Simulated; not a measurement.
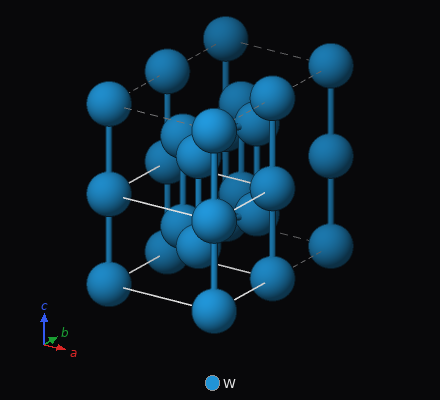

The structure; the drawing may span several cells.

Given this structure, the geometry relaxed with the program, DFT, PBEsol, plane waves (420 eV) with PAW, scalar-relativistic; the starting structure was generated, so it need not be a known form of this composition, written in its standard cell:

```
W
1.0
     4.64159    0.00000    0.00000
    -2.32080    4.01974    0.00000
     0.00000    0.00000    2.58334
W
3
Cartesian
  0.0000 0.0000 0.0000
  0.0000 2.6798 1.2917
  2.3208 1.3399 1.2917
```

Predict the [100] zone-axis pattern (120 kV, kinematic, B = 0.8 Å²).

The spots form a rectangular net whose two shortest vectors correspond to d = 4.02 Å and 2.58 Å, 90.0° apart. They are 0 1 0 (itself too weak to see) and 0 0 1. The pattern has symmetry 2mm. Reflections such as 0 1 0, 0 2 0, 0 1 -2 are allowed by the space group alone, but for these atoms absent or too weak to see.

Strongest reflections with d > 0.80 Å, one of each family (|F|² from tabulated Gaussian fits of the electron scattering factors, times a small damping for the curvature of the Ewald sphere):

```json
{"hkl": "0 1 1", "d (Å)": "2.173", "I (strongest = 100)": "100"}
{"hkl": "0 3 0", "d (Å)": "1.340", "I (strongest = 100)": "81"}
{"hkl": "0 0 2", "d (Å)": "1.292", "I (strongest = 100)": "74"}
{"hkl": "0 2 1", "d (Å)": "1.586", "I (strongest = 100)": "53"}
{"hkl": "0 0 1", "d (Å)": "2.583", "I (strongest = 100)": "33"}
{"hkl": "0 3 2", "d (Å)": "0.930", "I (strongest = 100)": "28"}
```

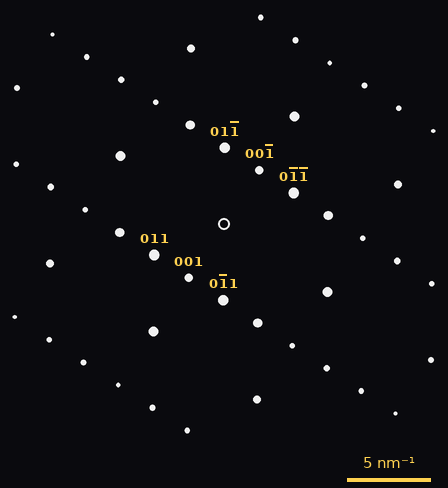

Calculated pattern, seen from the source side with [100] pointing towards the source.

The PBEsol relaxation behind this (3 atoms in its input) took 12 s of wall time on 2 threads of Intel Xeon Platinum 8488C (Sapphire Rapids). The host was shared with other jobs. The program was a development build.
